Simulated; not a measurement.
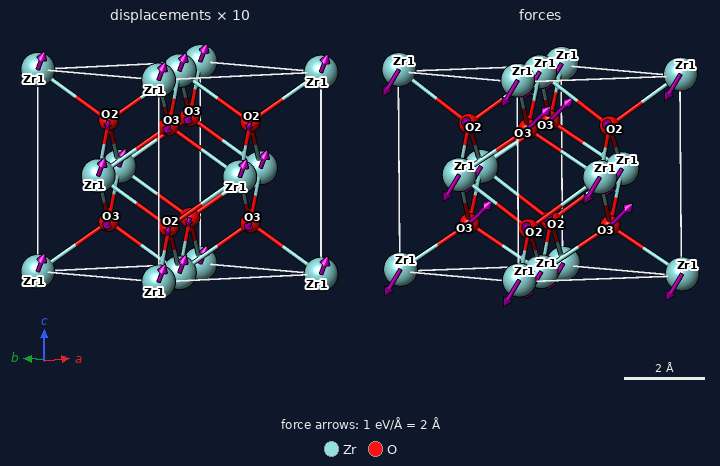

Left: a crystal of ZrO2 (built on the fluorite type), with purple arrows for the displacements applied to it (without the part that the change of the cell carries along). Right: the displaced structure with the computed forces. Besides, the cell is strained by +1.8 % roughly along [2 1 −1], −0.6 % along [−1 3 2], −1.6 % along [1 −1 2] (volume −0.3 %). The picture is a ball-and-stick view of the conventional cell (4 times the calculation's cell), seen from a free direction. Lengths and directions refer to the drawn axes.

The calculation used DFT PBE, scalar-relativistic, plane waves, PAW. Settings: plane-wave cutoff 420 eV; k-point mesh 12 × 12 × 12; occupations gaussian; smearing width 0.05 eV; no spin polarisation.

### Where do the forces point?

Atoms are displaced by up to 0.06 Å (root mean square over those that move 0.04 Å) relative to the cell: O3 0.03 Å along [0 1 −1], Zr1 0.06 Å along [0 −1 2]. No relaxation follows. The energy rises by 12.0 meV per atom. Pressure: 0.0 GPa before, 1.8 GPa after. The principal stresses (compression positive) are 6.4 GPa along [1 −1 3], 2.8 GPa roughly along [−1 3 1], −3.8 GPa roughly along [3 1 −1]. The largest force is 0.49 eV/Å, on O3, roughly along [1 −3 3]. The forces mostly point back along the displacements (cosine −0.82). Some distances before and after: O–Zr 2.215 → 2.114 to 2.311 Å. The space group (tolerance 0.01 Å) goes from Fm-3m (No. 225) to P1 (No. 1).

Run times: of two timed runs behind this (PBE single point; inputs of 3 atoms), the shorter took 1.1 s of wall time and the longer 20 s, on 2 threads of Arm Neoverse V1. Launch command: `dft run input.yaml --threads 2 --pin off --max-ram 2662MiB --backend cpu --events-out ev --progress --plain --runs-dir out`. The hosts were shared, and the program was a development build.
